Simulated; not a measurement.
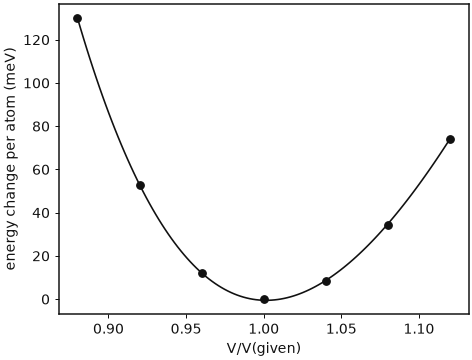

The picture above shows the energy change per atom against V/V(given) for Ni, space group P6_3/mmc (No. 194).

Starting cell:
```yaml
crystal:
  lattice:
    - [2.45842, 0.00000, 0.00000]
    - [-1.22921, 2.12905, 0.00000]
    - [0.00000, 0.00000, 8.06260]
  atoms:
    - { symbol: Ni, position: [0.00000, 0.00000, 0.00000] }
    - { symbol: Ni, position: [0.00000, 0.00000, 0.50000] }
    - { symbol: Ni, position: [0.33333, 0.66667, 0.25000] }
    - { symbol: Ni, position: [0.66667, 0.33333, 0.75000] }
```

How it was computed, with an electronic-structure code: plane-wave DFT, scalar-relativistic PAW made under PBE with cores redone for the functional, no dispersion; the given relaxed cell is scaled uniformly, energy at zero smearing counts from the unscaled cell, pressure at the given Fermi-Dirac smearing is positive in compression. Level: r2SCAN, spin-polarised. The state reached is ferromagnetic.

wave cutoff 500 eV; smearing width 0.05 eV; k mesh 16×16×5.

V(given) is 10.55 Å³/atom.

This calculation gives: equilibrium volume 10.57 Å³/atom and bulk modulus 205 GPa.

Now the level changes from r2SCAN with spin to r2SCAN without spin, each curve being scaled from that level's own relaxed cell. The second calculation uses k mesh 17×17×5 and smearing width 0.1 eV. Predict the effect.

The equilibrium volume falls from 10.57 to 10.41 Å³/atom (−1.5 %) and the bulk modulus rises from 205 to 229 GPa (+12 %). The moments swell the lattice: the magnetovolume effect.

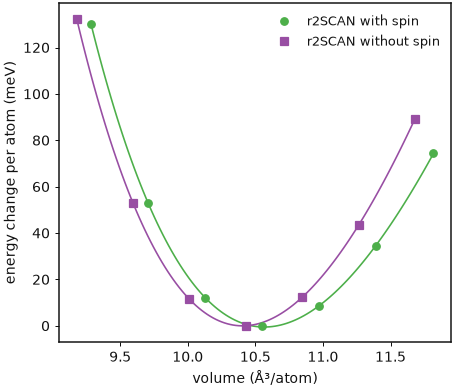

The two results together.

For r2SCAN with spin, limits of the calculation: search for a lower magnetic state is off.

For r2SCAN without spin, limits of the calculation: held non-magnetic: a magnetic state may lie lower.

V0 and the bulk modulus come from third-order Birch–Murnaghan fits.

Time and hardware: 14 timed runs behind this (r2SCAN equation of state; inputs of 4 atoms) took 28 s to 9.8 min of wall time each (median 77 s), on one thread of Intel Xeon Platinum 8259CL (Skylake/Cascade Lake). Launch command: `dft run input.yaml --threads 1 --pin off --max-ram 3584MiB --backend cpu --events-out ev --progress --plain --runs-dir out`. The hosts were shared, and the program was a development build.
